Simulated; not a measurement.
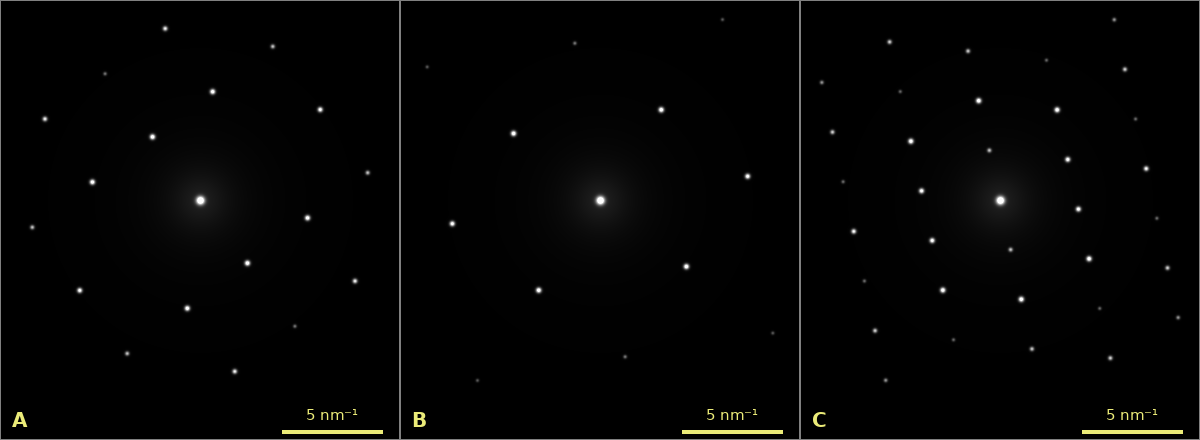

Simulated selected-area electron diffraction patterns (300 kV, kinematic approximation, thin crystal, B = 0.5 Å² for all atoms).

All three come from Ru, space group Cmcm (No. 63), a = 2.675 Å, b = 7.879 Å, c = 2.659 Å. Structure: coordinates from a relaxation with the program, DFT, LDA (PW92), plane waves (420 eV) with PAW, scalar-relativistic; the starting structure was generated, so it need not be a known form of this composition.

### Assign the zone axes [001], [011], [110] to A, B and C.

A is [110]: rectangular net of 0 0 1 (itself extinct) at d = 2.66 Å and 1 -1 0 at d = 2.53 Å, at 90.0°. B is [011]: centred rectangular net of -1 -1 1 at d = 1.83 Å and 1 -1 1 at d = 1.83 Å, at 86.6°. C is [001]: centred rectangular net of 0 2 0 at d = 3.94 Å and 1 1 0 at d = 2.53 Å, at 71.2°.

Timing: the run behind this (2 atoms in its input) took 71 s on 2 threads of Intel Xeon 6975P-C (Granite Rapids). The host was shared with other jobs. The program was a development build.
